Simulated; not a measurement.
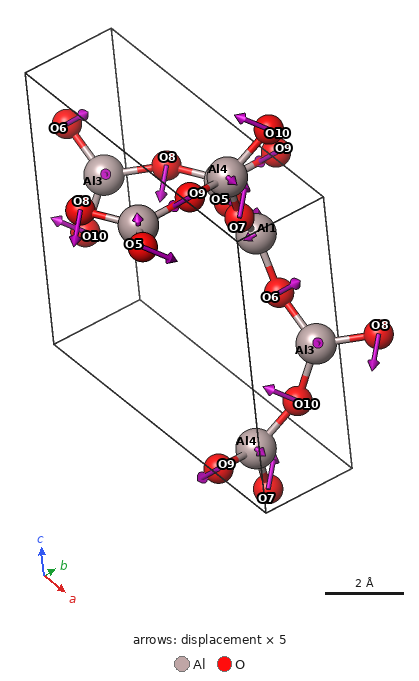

This is a relaxation of solid Al₂O₃ (a generated structure, set up in I2_13). The starting structure is drawn; purple arrows show the displacements (the part carried along by the change of the cell is left out), 5 times their true length.

Style: ball-and-stick. Shown: the cell of the calculation, slightly off an axis.

All numbers below come from DFT PBE, scalar-relativistic, plane waves, PAW. (plane-wave cutoff 420 eV; k-point mesh 4 × 4 × 4; occupations gaussian; smearing width 0.02 eV; no spin polarisation; cell and atoms relaxed; force threshold 0.01 eV/Å; at most 80 steps)

> Atoms of which element are displaced furthest, and by how much?

Oxygen: up to 0.22 Å, against 0.08 Å for aluminium.

> What happened in the run?

After 12 accepted moves (16 points after the start) the energy has fallen by 69.1 meV per atom. The largest force component goes from 0.4 to 0.0031 eV/Å. The pressure goes from 3.66 to −0.01 GPa. The line search rejected the trial step at point 10 of the run, counted from 0. The SCF was repeated 3 times at an unchanged geometry on a basis and grid sized afresh for the cell, which shifted the energy by 3.8 meV per atom at most. The largest moves relative to the cell, 0.22 Å, are those of O atoms. Largest moves by element: O 0.22 Å, Al 0.08 Å. The volume changes by +12.8 %, with a = b = c 7.913 → 8.237 Å (+4.1 %). Some distances before and after: Al–O 1.653 → 1.686 Å. Among the angles between lasting bonds that change: Al–O–Al 155.5° → 172.9°. The space group stays I2_13 (No. 199).

Cost: the PBE cell relaxation behind this (10 atoms in its input) took 2.5 min (wall time) on one thread of Arm Neoverse V2, with a peak memory of 0.53 GiB. The command was `dft run input.yaml --threads 1 --pin off --max-ram 2560MiB --backend cpu --events-out ev --progress --plain --runs-dir out`. The host was shared, so the time is rough. The program was a development build.
